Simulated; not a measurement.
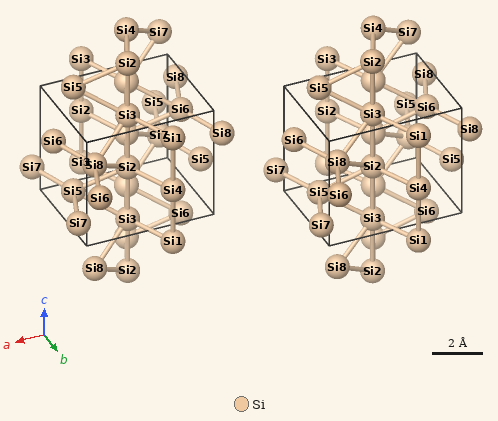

Two geometries of solid Si (a generated structure, set up in Pbcm), drawn at one scale. One is the start of a relaxation, the other its converged end. Style: ball-and-stick. Shown: the cell of the calculation, from a free direction.

Computed with an electronic-structure code, DFT PBE, scalar-relativistic, plane waves, PAW. Settings: plane-wave cutoff 420 eV; k-point mesh 8 × 8 × 8; occupations gaussian; smearing width 0.1 eV; no spin polarisation; cell and atoms relaxed; force threshold 0.01 eV/Å; at most 80 steps.

Question: Which of the two is the end point?

Answer: The right one is the relaxed one. The largest moves relative to the cell, 0.14 Å, are those of Si5, Si6, Si7 and Si8. Si8 goes roughly along [−1 −3 0]. The drawn cell changes as follows: a 5.690 → 5.923 Å (+4.1 %), b 4.584 → 4.470 Å (−2.5 %), c 5.051 → 5.106 Å (+1.1 %); the volume changes by +2.6 %. Among the contacts that change: Si1–Si6 2.553 → 2.520 Å, Si1–Si4 2.525 → 2.553 Å, Si1–Si3 2.493 → 2.466 Å, Si5–Si7 2.430 → 2.417 Å. Bond angles that change, for instance: Si2–Si8–Si6 82.2° → 88.4°, Si6–Si8–Si6 141.3° → 135.3°, Si3–Si1–Si7 85.5° → 90.6°. The space group stays Pbcm (No. 57). Over 6 accepted moves (8 points after the start) the energy falls by 6.9 meV per atom. Largest force component: 0.063 eV/Å at the start, 0.00061 eV/Å at the end. The pressure goes from 0.19 to 0.02 GPa. The line search rejected the trial step at point 3 of the run, counted from 0. The SCF was repeated once at an unchanged geometry on a basis and grid sized afresh for the cell, which shifted the energy by 0.1 meV per atom at most.

The PBE cell relaxation behind this (8 atoms in its input) took 3.1 min of wall time on one thread of Arm Neoverse V2, with a peak memory of 0.59 GiB. The command was `dft run input.yaml --threads 1 --pin off --max-ram 2560MiB --backend cpu --events-out ev --progress --plain --runs-dir out`. The host was shared with other jobs. The program was a development build.
